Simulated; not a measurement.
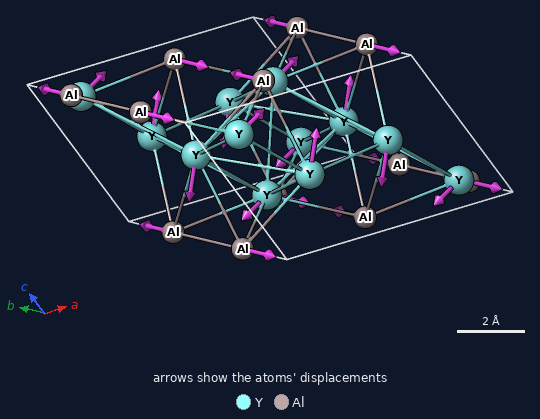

One vibrational mode of a crystal of Y2Al (a generated structure) at the zone centre. The pink arrows are the displacements of the atoms (eigenvector over the root of the mass), of arbitrary overall length and sign. Style: ball-and-stick. Shown: the conventional cell (2 times the calculation's cell), from a free direction. Lengths and directions refer to the drawn axes.

The calculation used DFT PBE, scalar-relativistic, plane waves, PAW.

The input:
```yaml
crystal:
  lattice:
    - [5.0721437439, -3.1809343352, 0.2211634656]
    - [5.0721437439, 3.1809343352, 0.2211634656]
    - [-4.7960596389, 0.0, 5.0022268862]
  atoms:
    - { symbol: "Y", position: [0.6873789168, 0.6873789168, 0.531925426] }
    - { symbol: "Y", position: [0.1636965647, 0.1636965647, 0.8331223333] }
    - { symbol: "Y", position: [0.8363034353, 0.8363034353, 0.1668776667] }
    - { symbol: "Y", position: [0.3126210832, 0.3126210832, 0.468074574] }
    - { symbol: Al, position: [0.2803211794, 0.7196788206, 0.0] }
    - { symbol: Al, position: [0.7196788206, 0.2803211794, 0.0] }
basis:
  ecutwfc: 420
kpoints:
  mp_grid: { grid: [8, 8, 8] }
hamiltonian:
  xc: pbe
scf:
  occupations: { method: fermi_dirac, width: 0.15 }
output:
  eigenvalues: true
phonons:
  method: dfpt
  eigenvectors: true
  qmesh: [2, 2, 1]
  temperatures: { t_max: 1000, t_step: 100 }
  qpath:
    path:
      - [[0.0, 0.0, 0.0], [-0.42387133, 0.42387133, 0.0]]
      - [[-0.57612867, -0.42387133, 0.0], [-0.5, -0.5, 0.0], [0.0, 0.0, 0.0], [-0.5, -0.5, 0.5], [-0.74426345, -0.25573655, 0.5]]
      - [[-0.25573655, 0.25573655, 0.5], [0.0, 0.0, 0.5], [0.0, 0.0, 0.0]]
      - [[-0.5, 0.0, 0.5], [0.0, 0.0, 0.0], [-0.5, 0.0, 0.0]]
    npoints: 8
```

Command:
```bash
dft run input.yaml --threads 4 --pin off --max-ram 8192MiB --backend cpu --events-out ev --progress --plain --runs-dir out
```

The frequencies depend somewhat on the k-mesh and the smearing.

Q: Give the symmetry, activity and frequency of this mode.

A: This is the A_g mode at 89 cm⁻¹, optical level 3 of 14, counted from below (close levels taken together), Raman-active by symmetry. Atoms of one kind move against one another, with no net shift of any sublattice; the kinetic energy is shared as Y 85 %, Al 15 %.

Timing: the PBE phonon run behind this took 15 min on 4 threads of Arm Neoverse V2, with a peak memory of 3.4 GiB. The host was shared with other jobs. The program was a development build.
